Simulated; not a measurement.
# MgF2: the cell at several levels of theory

Aim: relax rutile MgF2 with PBE and r2SCAN and see how far the functionals disagree on the cell.

Code: an electronic-structure code. PAW datasets, plane waves, zero pressure. Computed at 0 K without zero-point motion; spin polarisation is off.

**1. The structure to begin with**

This is the cell as the run starts from it, not yet at rest; its lengths are not the crystal's.

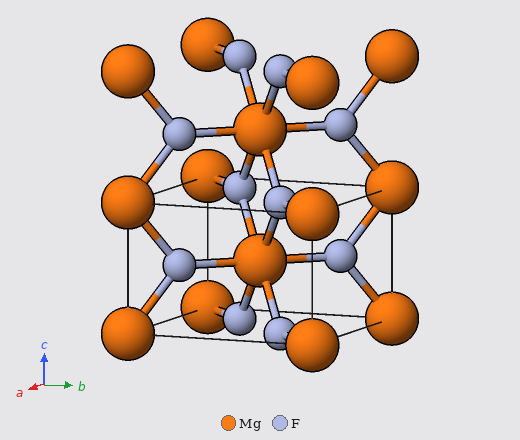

The structure, slightly off an axis: magnesium orange, fluorine light blue. 1×1×2 cells are drawn.

The structure in full:

```
Mg F
1.0
     4.33725    0.00000    0.00000
     0.00000    4.33725    0.00000
     0.00000    0.00000    2.86258
Mg F
2 4
Direct
  0.00000 0.00000 0.00000
  0.50000 0.50000 0.50000
  0.30500 0.30500 0.00000
  0.19500 0.80500 0.50000
  0.80500 0.19500 0.50000
  0.69500 0.69500 0.00000
```

**2. PBE: cell and atoms**

input.yaml reads:

```yaml
crystal:
  lattice:
    - [4.33724607, 0.0, 0.0]
    - [0.0, 4.33724607, 0.0]
    - [0.0, 0.0, 2.8625824062]
  atoms:
    - { symbol: Mg, position: [0.0, 0.0, 0.0] }
    - { symbol: Mg, position: [0.5, 0.5, 0.5] }
    - { symbol: F, position: [0.305, 0.305, 0.0] }
    - { symbol: F, position: [0.195, 0.805, 0.5] }
    - { symbol: F, position: [0.805, 0.195, 0.5] }
    - { symbol: F, position: [0.695, 0.695, 0.0] }
kpoints:
  mp_grid: { grid: [6, 6, 8] }
hamiltonian:
  xc: pbe
scf:
  occupations: { method: fermi_dirac, width: 0.02 }
relax:
  f_tol: 0.005
  cell: {}
```

On the command line:

```console
dft run input.yaml --threads 2 --pin off --max-ram 20275MiB --backend cpu --events-out ev --progress --plain --runs-dir out
```

The log of the run:

```text
Engine: dft, x86_64-unknown-linux-gnu
Pseudopotentials: kind: paw
Pseudopotential: Mg, paw, valence charge 10, recommended cutoff 420 eV (normal), Mg.paw
Pseudopotential: F, paw, valence charge 7, recommended cutoff 420 eV (normal), F.paw
Functional definition: PBE
  parameter kappa = 0.804
  parameter beta = 0.06672455060314922
  exchange = pbe_x(kappa = kappa, mu = beta*pi^2/3)
  correlation = pbe_c(beta = beta)
Crystal: 6 atoms, lattice volume = 53.850 Å³
Basis set: ecut = 420 eV, 1049 PW (Γ), exchange–correlation on 60×60×40 points (8 copies of the dense FFT grid, shifted against one another)
Bands: 30, of which v1, the nominal top of the filled ones, is band 24 counted from 1 (23 counted from 0)
Symmetry: 16 space group operations
Space group: P42/mnm (ITA 136), of the structure as read, at distance tolerance 3.8e-5 Å
k-points: 50 of 288
Non-local potential: Mg, projectors of the file, l = 0: 3, l = 1: 2, l = 2: 1
Non-local potential: F, projectors of the file, l = 0: 2, l = 1: 2, l = 2: 1
PAW form: soft (Blöchl's): semilocal exchange-correlation on the pseudo side does not see the compensation charge
PAW one-centre angular grid: Mg, 110 points (default); XC on 64 Gauss nodes
PAW one-centre angular grid: F, 110 points (default); XC on 64 Gauss nodes
Initial density: superposition of atomic densities (neutral atoms: chi_scale 0, normalization atom), corrected by the library's trained network
Initial wavefunctions: pseudopotential atomic-orbital guess
Functional: x = pbe(κ = 0.804, μ = 0.2195149727645171), c = pbe(β = 0.06672455060314922)
SCF iter   1: F=—  HF=-7089.738451 eV  |F-HF|=—  |Δ(HF+E_count)|=         —  Δρ=1.33e-3  dr2=1.75e-4  ethr=1.77e-3  ⟨swp⟩=6.1  Hψ=6918  notcnv=0
preconditioner: auto → Resta (q_TF=auto, 2.676 Å⁻¹)  ε∞=2.7  [insulator: Δε(μ)=8.583 eV  Ē_g=21.741 eV  σ=0.020 eV  W_gap=1.00  n_scr=18 (ndim 8)  ℏωp=28.6 eV  f_vac=0.052  D(μ)=0.00/eV (n_scr^D=0)  ε∞_Penn≈2.7]
SCF iter   2: F=—  HF=-7089.738450 eV  |F-HF|=—  |Δ(HF+E_count)|=   5.52e-7  Δρ=7.67e-4  dr2=7.26e-5  ethr=3.65e-7  ⟨swp⟩=2.4  Hψ=3283  notcnv=0  defer=35
SCF iter   3: F=—  HF=-7089.738585 eV  |F-HF|=—  |Δ(HF+E_count)|=   1.35e-4  Δρ=1.73e-4  dr2=7.79e-6  ethr=1.51e-7  ⟨swp⟩=2.0  Hψ=2621  notcnv=0  defer=35
SCF iter   4: F=—  HF=-7089.738597 eV  |F-HF|=—  |Δ(HF+E_count)|=   1.19e-5  Δρ=5.33e-5  dr2=9.72e-7  ethr=1.62e-8  ⟨swp⟩=2.0  Hψ=2391  notcnv=0  defer=35
SCF iter   5: F=—  HF=-7089.738598 eV  |F-HF|=—  |Δ(HF+E_count)|=   5.68e-7  Δρ=2.57e-5  dr2=2.40e-7  ethr=2.03e-9  ⟨swp⟩=2.0  Hψ=2444  notcnv=0  defer=35
SCF iter   6: F=-7089.738598 eV  HF=-7089.738598 eV  |F-HF|=2.10e-8  |Δ(HF+E_count)|=   6.51e-8  Δρ=8.22e-6  dr2=1.36e-8  ethr=2.08e-10  ⟨swp⟩=4.0  Hψ=5086  notcnv=0
SCF 1 converged in 6 iterations: F = -7089.738598 eV  dr2 = 1.36e-8
relax step   1: F+E_penalty+E_count = -7089.73859763 eV  Δ(F+E_penalty+E_count) = +0.000e0 eV  max|allowed force component| = 4.846e-1 eV/Å  Δτ_max = 0.0000 Å  P = +37.344 GPa  Ω = 53.850 Å³  (6 SCF iters, dr2 threshold 1.00e-7 eV, accepted)
Crystal: 6 atoms, lattice volume = 57.900 Å³
Basis set: ecut = 420 eV, 1161 PW (Γ), exchange–correlation on 60×60×40 points (8 copies of the dense FFT grid, shifted against one another)
Initial density: handed on by an earlier stage of this run
Initial wavefunctions: those handed on with the density
iter 1 solved again at ethr=7.51e-5 eV; its pass at ethr=3.10e-3 eV (dr2=3.60e-2 eV) is discarded
SCF iter   1: F=—  HF=-7090.465239 eV  |F-HF|=—  |Δ(HF+E_count)|=         —  Δρ=8.72e-3  dr2=3.53e-2  ethr=7.51e-5  ⟨swp⟩=2.0  Hψ=7936  notcnv=0
preconditioner: auto → Resta (q_TF=auto, 2.644 Å⁻¹)  ε∞=2.7  [insulator: Δε(μ)=8.058 eV  Ē_g=21.005 eV  σ=0.020 eV  W_gap=1.00  n_scr=18 (ndim 8)  ℏωp=27.6 eV  f_vac=0.087  D(μ)=0.00/eV (n_scr^D=0)  ε∞_Penn≈2.7]
SCF iter   2: F=—  HF=-7090.452304 eV  |F-HF|=—  |Δ(HF+E_count)|=   1.29e-2  Δρ=3.51e-3  dr2=9.20e-3  ethr=7.35e-5  ⟨swp⟩=3.0  Hψ=3000  notcnv=0
SCF iter   3: F=—  HF=-7090.449576 eV  |F-HF|=—  |Δ(HF+E_count)|=   2.73e-3  Δρ=1.64e-3  dr2=1.68e-3  ethr=1.92e-5  ⟨swp⟩=2.3  Hψ=2527  notcnv=0
SCF iter   4: F=—  HF=-7090.449310 eV  |F-HF|=—  |Δ(HF+E_count)|=   2.66e-4  Δρ=3.87e-4  dr2=6.59e-5  ethr=3.49e-6  ⟨swp⟩=2.0  Hψ=2518  notcnv=0
SCF iter   5: F=—  HF=-7090.449769 eV  |F-HF|=—  |Δ(HF+E_count)|=   4.58e-4  Δρ=1.00e-4  dr2=3.78e-6  ethr=1.37e-7  ⟨swp⟩=2.9  Hψ=3078  notcnv=0
SCF iter   6: F=-7090.449776 eV  HF=-7090.449775 eV  |F-HF|=1.87e-7  |Δ(HF+E_count)|=   6.86e-6  Δρ=1.40e-5  dr2=8.26e-8  ethr=1.25e-9  ⟨swp⟩=4.1  Hψ=4929  notcnv=0
SCF 2 converged in 6 iterations: F = -7090.449776 eV  dr2 = 8.26e-8
relax step   2: F+E_penalty+E_count = -7090.44977567 eV  Δ(F+E_penalty+E_count) = -7.112e-1 eV  max|allowed force component| = 2.781e-1 eV/Å  Δτ_max = 0.0063 Å  P = +21.120 GPa  Ω = 57.900 Å³  energy of the carried Pulay correction = -2.005e-2 eV  (6 SCF iters, dr2 threshold 6.00e-7 eV, accepted)
Crystal: 6 atoms, lattice volume = 64.098 Å³
Basis set: ecut = 420 eV, 1243 PW (Γ), exchange–correlation on 60×60×40 points (8 copies of the dense FFT grid, shifted against one another)
iter 1 solved again at ethr=1.39e-4 eV; its pass at ethr=3.10e-3 eV (dr2=6.65e-2 eV) is discarded
SCF iter   1: F=—  HF=-7090.900166 eV  |F-HF|=—  |Δ(HF+E_count)|=         —  Δρ=1.08e-2  dr2=6.42e-2  ethr=1.39e-4  ⟨swp⟩=2.0  Hψ=7947  notcnv=0
preconditioner: auto → Resta (q_TF=auto, 2.600 Å⁻¹)  ε∞=2.7  [insulator: Δε(μ)=7.345 eV  Ē_g=19.985 eV  σ=0.020 eV  W_gap=1.00  n_scr=18 (ndim 8)  ℏωp=26.2 eV  f_vac=0.123  D(μ)=0.00/eV (n_scr^D=0)  ε∞_Penn≈2.7]
SCF iter   2: F=—  HF=-7090.876136 eV  |F-HF|=—  |Δ(HF+E_count)|=   2.40e-2  Δρ=4.76e-3  dr2=1.95e-2  ethr=1.34e-4  ⟨swp⟩=3.1  Hψ=3004  notcnv=0
SCF iter   3: F=—  HF=-7090.869780 eV  |F-HF|=—  |Δ(HF+E_count)|=   6.36e-3  Δρ=2.35e-3  dr2=3.29e-3  ethr=4.07e-5  ⟨swp⟩=2.9  Hψ=2495  notcnv=0
SCF iter   4: F=—  HF=-7090.869137 eV  |F-HF|=—  |Δ(HF+E_count)|=   6.44e-4  Δρ=5.87e-4  dr2=1.48e-4  ethr=6.85e-6  ⟨swp⟩=2.0  Hψ=2583  notcnv=0
SCF iter   5: F=—  HF=-7090.870800 eV  |F-HF|=—  |Δ(HF+E_count)|=   1.66e-3  Δρ=1.45e-4  dr2=9.26e-6  ethr=3.08e-7  ⟨swp⟩=2.8  Hψ=2966  notcnv=0
SCF iter   6: F=-7090.870816 eV  HF=-7090.870816 eV  |F-HF|=4.37e-7  |Δ(HF+E_count)|=   1.54e-5  Δρ=1.97e-5  dr2=1.92e-7  ethr=1.25e-9  ⟨swp⟩=3.2  Hψ=6172  notcnv=0
SCF 3 converged in 6 iterations: F = -7090.870816 eV  dr2 = 1.92e-7
relax step   3: F+E_penalty+E_count = -7090.87081599 eV  Δ(F+E_penalty+E_count) = -4.210e-1 eV  max|allowed force component| = 5.486e-2 eV/Å  Δτ_max = 0.0055 Å  P = +2.890 GPa  Ω = 64.098 Å³  energy of the carried Pulay correction = -4.808e-2 eV  (6 SCF iters, dr2 threshold 6.00e-7 eV, accepted)
[... from here on, the SCF cycles and remarks between the steps are left out ...]
relax step   4: F+E_penalty+E_count = -7090.87974325 eV  Δ(F+E_penalty+E_count) = -8.927e-3 eV  max|allowed force component| = 3.141e-2 eV/Å  Δτ_max = 0.0011 Å  P = +0.201 GPa  Ω = 65.183 Å³  energy of the carried Pulay correction = -5.269e-2 eV  (5 SCF iters, dr2 threshold 6.00e-7 eV, accepted)
relax step   5: F+E_penalty+E_count = -7090.87990837 eV  Δ(F+E_penalty+E_count) = -1.651e-4 eV  max|allowed force component| = 1.852e-2 eV/Å  Δτ_max = 0.0008 Å  P = -0.051 GPa  Ω = 65.273 Å³  energy of the carried Pulay correction = -5.307e-2 eV  (4 SCF iters, dr2 threshold 6.00e-7 eV, accepted)
relax step   6: F+E_penalty+E_count = -7090.88026128 eV  Δ(F+E_penalty+E_count) = -3.529e-4 eV  max|allowed force component| = 9.096e-3 eV/Å  Δτ_max = 0.0031 Å  P = +0.025 GPa  Ω = 65.218 Å³  energy of the carried Pulay correction = -5.283e-2 eV  (3 SCF iters, dr2 threshold 4.52e-8 eV, accepted)
relax step   7: F+E_penalty+E_count = -7090.88022556 eV  Δ(F+E_penalty+E_count) = +3.572e-5 eV  max|allowed force component| = 3.882e-5 eV/Å  Δτ_max = 0.0011 Å  P = +0.001 GPa  Ω = 65.234 Å³  energy of the carried Pulay correction = -5.290e-2 eV  (4 SCF iters, dr2 threshold 5.17e-9 eV, accepted)
relax step   8: F+E_penalty+E_count = -7091.06863693 eV  Δ(F+E_penalty+E_count) = -1.884e-1 eV  max|allowed force component| = 2.882e-3 eV/Å  Δτ_max = 0.0000 Å  P = +4.596 GPa  Ω = 65.234 Å³  stress off target by 4.60e0 GPa  SCF on the basis re-selected at this cell (its energy is not comparable with the rows above)  (7 SCF iters)
relax step   9: F+E_penalty+E_count = -7091.09571484 eV  Δ(F+E_penalty+E_count) = -2.708e-2 eV  max|allowed force component| = 1.418e-3 eV/Å  Δτ_max = 0.0029 Å  P = +1.262 GPa  Ω = 67.289 Å³  energy of the carried Pulay correction = -9.971e-3 eV  (6 SCF iters, dr2 threshold 6.00e-7 eV, accepted)
relax step  10: F+E_penalty+E_count = -7091.09403206 eV  Δ(F+E_penalty+E_count) = +1.683e-3 eV  max|allowed force component| = 2.305e-3 eV/Å  Δτ_max = 0.0014 Å  P = +0.012 GPa  Ω = 68.156 Å³  energy of the carried Pulay correction = -1.510e-2 eV  (5 SCF iters, dr2 threshold 6.00e-7 eV, accepted)
relax step  11: F+E_penalty+E_count = -7091.11043006 eV  Δ(F+E_penalty+E_count) = -1.640e-2 eV  max|allowed force component| = 2.499e-3 eV/Å  Δτ_max = 0.0000 Å  P = +0.149 GPa  Ω = 68.156 Å³  stress off target by 1.63e-1 GPa  SCF on the basis re-selected at this cell (its energy is not comparable with the rows above)  (6 SCF iters)
relax step  12: F+E_penalty+E_count = -7091.11003825 eV  Δ(F+E_penalty+E_count) = +3.918e-4 eV  max|allowed force component| = 1.633e-4 eV/Å  Δτ_max = 0.0005 Å  P = +0.002 GPa  Ω = 68.267 Å³  energy of the carried Pulay correction = -4.510e-4 eV  (4 SCF iters, dr2 threshold 6.61e-8 eV, accepted)
iter 1 solved again at ethr=6.44e-8 eV; its pass at ethr=3.10e-3 eV (dr2=3.09e-5 eV) is discarded
SCF iter   1: F=—  HF=-7091.110445 eV  |F-HF|=—  |Δ(HF+E_count)|=         —  Δρ=2.78e-5  dr2=1.10e-7  ethr=6.44e-8  ⟨swp⟩=3.8  Hψ=10848  notcnv=0
preconditioner: auto → Resta (q_TF=auto, 2.573 Å⁻¹)  ε∞=2.7  [insulator: Δε(μ)=6.835 eV  Ē_g=19.299 eV  σ=0.020 eV  W_gap=1.00  n_scr=18 (ndim 8)  ℏωp=25.4 eV  f_vac=0.106  D(μ)=0.00/eV (n_scr^D=0)  ε∞_Penn≈2.7]
SCF iter   2: F=—  HF=-7091.110474 eV  |F-HF|=—  |Δ(HF+E_count)|=   2.83e-5  Δρ=9.51e-6  dr2=1.17e-8  ethr=2.29e-10  ⟨swp⟩=2.5  Hψ=2741  notcnv=0
SCF iter   3: F=—  HF=-7091.110474 eV  |F-HF|=—  |Δ(HF+E_count)|=   2.34e-7  Δρ=4.26e-6  dr2=3.01e-9  ethr=2.44e-11  ⟨swp⟩=2.4  Hψ=2093  notcnv=0
SCF iter   4: F=—  HF=-7091.110474 eV  |F-HF|=—  |Δ(HF+E_count)|=   5.13e-8  Δρ=3.05e-7  dr2=9.81e-11  ethr=6.26e-12  ⟨swp⟩=2.1  Hψ=2045  notcnv=0
SCF iter   5: F=-7091.110474 eV  HF=-7091.110474 eV  |F-HF|=1.00e-11  |Δ(HF+E_count)|=  1.91e-10  Δρ=1.07e-7  dr2=6.73e-12  ethr=1.00e-12  ⟨swp⟩=4.1  Hψ=4898  notcnv=0
SCF 13 converged in 5 iterations: F = -7091.110474 eV  dr2 = 6.73e-12
relax step  13: F+E_penalty+E_count = -7091.11047391 eV  Δ(F+E_penalty+E_count) = -4.357e-4 eV  max|allowed force component| = 1.726e-4 eV/Å  Δτ_max = 0.0000 Å  P = +0.007 GPa  Ω = 68.267 Å³  stress off target by 1.12e-2 GPa  SCF on the basis re-selected at this cell (its energy is not comparable with the rows above)  (5 SCF iters)
basis re-selected at this cell: Δ(F+E_penalty+E_count) = -4.357e-4 eV, ΔP = +0.005 GPa vs the last step (what re-selecting the basis moved, of the pressure what is left beyond the Pulay correction that the steps carried, after the strain that the cell walked since its last selection, with what the two solves' SCF thresholds leave and, on support functions, any second-order correction that the steps lacked; it is no measure of the basis error at this ecutwfc). This SCF's stress stands 1.12e-2 GPa from its target on what of the cell is left free (relax.cell.stress_tol is 5.00e-2 GPa) and its largest allowed force component is 1.73e-4 eV/Å (relax.f_tol is 5.00e-3 eV/Å): within both
SCF converged after 5 iterations
Free energy (F): -7091.110474 eV
Harris-Foulkes:  -7091.110474 eV  (|F-HF|=1.00e-11)
Internal energy: -7091.110474 eV  (E = F + TS)
E sigma→0 (E₀):  -7091.110474 eV
Fermi energy:    5.432526 eV
--- Per-component energies (eV) ---
  E_band       = -839.120391
  E_kinetic    = 985.188098
  E_local      = -5388.819012  (includes V_loc(G=0)·N_el)
  E_nonlocal   = 483.615332
  E_hartree    = 1944.996086
  E_xc         = -380.239747
  E_vxc        = -487.831075  (∫ρ·V_xc dr)
  E_paw        = -1387.946072  (= ΣΔE_a)
  E_vpaw       = -321.274444  (= ΣTr[D̂ρ^β])
  E_aug_tail   = 0.008441  (compensation charges beyond the density's cutoff)
  E_ewald      = -3347.913600
  E_smearing   = -0.000000  (= −TS)
  E_closure    = -0.000000  (closes the sum)
  Σ components = -7091.110474   (vs F -7091.110474, Δ=0.00e0)
--- Forces (eV/Å), atoms counted from 1 ---
  atom   1  Mg     0.00000000     0.00000000     0.00000000
  atom   2  Mg     0.00000000    -0.00000000     0.00000000
  atom   3  F      0.00017258     0.00017258     0.00000000
  atom   4  F     -0.00017258     0.00017258     0.00000000
  atom   5  F      0.00017258    -0.00017258     0.00000000
  atom   6  F     -0.00017258    -0.00017258     0.00000000
  max |Σ_I F_I| component: 8.13e-20 eV/Å
--- Stress (GPa, compression-positive) ---
        0.011227       0.000000       0.000000
        0.000000       0.011227       0.000000
        0.000000       0.000000      -0.002460
  P = ⅓ Tr σ = 0.0067 GPa (0.067 kbar)
--- Relaxed structure (10 steps of the walk, 10 accepted, 3 SCFs on fresh bases) ---
  F+E_penalty+E_count = -7091.11047391 eV   max|allowed force component| = 1.726e-4 eV/Å   (the final SCF, on the basis selected at the relaxed cell)
  cell:  # Å, volume = 68.2667 Å³
    - [4.697979880680855, -2.2396880820127865e-33, 0.0]
    - [-2.2396880820127865e-33, 4.697979880680855, 0.0]
    - [0.0, 0.0, 3.0930495511058447]
  atoms:
    - { symbol: Mg, position: [1.6664985953256818e-20, 9.165742274291072e-20, 0.0] }
    - { symbol: Mg, position: [0.5, 0.5, 0.49999999999999994] }
    - { symbol: F, position: [0.3035705548152908, 0.3035705548152908, 0.0] }
    - { symbol: F, position: [0.19642944518470912, 0.8035705548152906, 0.49999999999999994] }
    - { symbol: F, position: [0.8035705548152906, 0.19642944518470912, 0.49999999999999994] }
    - { symbol: F, position: [0.6964294451847092, 0.6964294451847092, 0.0] }
```

It took 15 s on 2 threads of AMD EPYC 7R13 (Zen 3), shared host; peak memory 0.58 GiB.

The path of the relaxation:

| step | energy change (meV/atom) | largest force (eV/Å) | pressure (GPa) | volume (Å³/atom) |
| --- | --- | --- | --- | --- |
| 1 | 0.0 | 0.4846 | 37.34 | 8.975 |
| 2 | -118.5 | 0.2781 | 21.12 | 9.650 |
| 3 | -188.7 | 0.0549 | 2.89 | 10.683 |
| 4 | -190.2 | 0.0314 | 0.20 | 10.864 |
| 5 | -190.2 | 0.0185 | -0.05 | 10.879 |
| 6 | -190.3 | 0.0091 | 0.03 | 10.870 |
| 7 | -190.3 | 0.0000 | 0.00 | 10.872 |
| 8 | -221.7 | 0.0029 | 4.60 | 10.872 |
| 9 | -226.2 | 0.0014 | 1.26 | 11.215 |
| 10 | -225.9 | 0.0023 | 0.01 | 11.359 |
| 11 | -228.6 | 0.0025 | 0.15 | 11.359 |
| 12 | -228.6 | 0.0002 | 0.00 | 11.378 |
| 13 | -228.6 | 0.0002 | 0.01 | 11.378 |

Steps 8, 11, 13 solve the same cell on a plane-wave basis chosen anew, so the energy can jump there without a move.

The table lists every geometry solved, with passes on a fresh basis, whose energies don't compare exactly with the rows above.

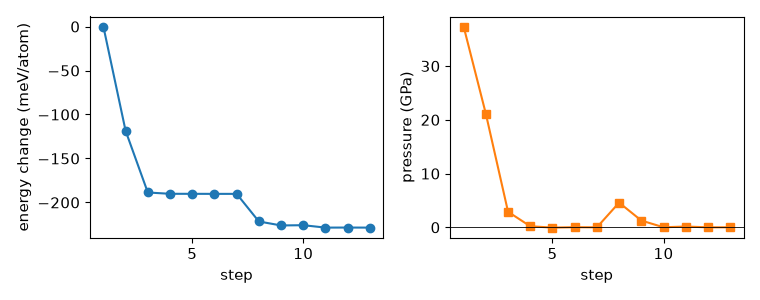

Energy (left) and pressure (right) by step.

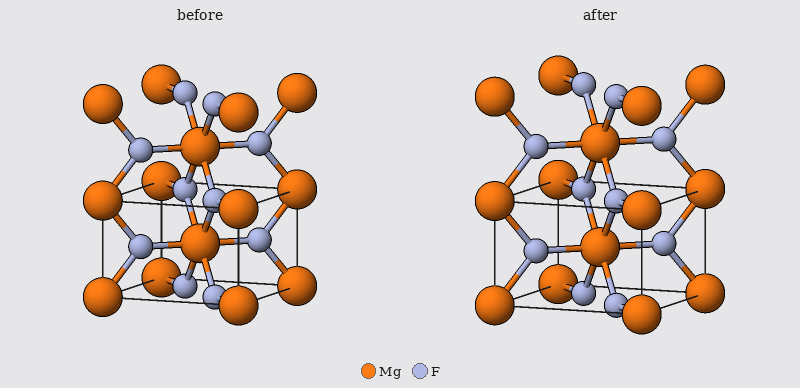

Start and end of the relaxation side by side.

|  | before | after | change |
| --- | --- | --- | --- |
| a (Å) | 4.337 | 4.698 | +8.32 % |
| c (Å) | 2.863 | 3.093 | +8.05 % |
| volume (Å³/atom) | 8.975 | 11.378 | +26.77 % |
| shortest distance (Å) | 1.865 | 2.017 | +8.13 % |
| space group | P4_2/mnm | P4_2/mnm | same |

(Part 1 of 2 ends here.)
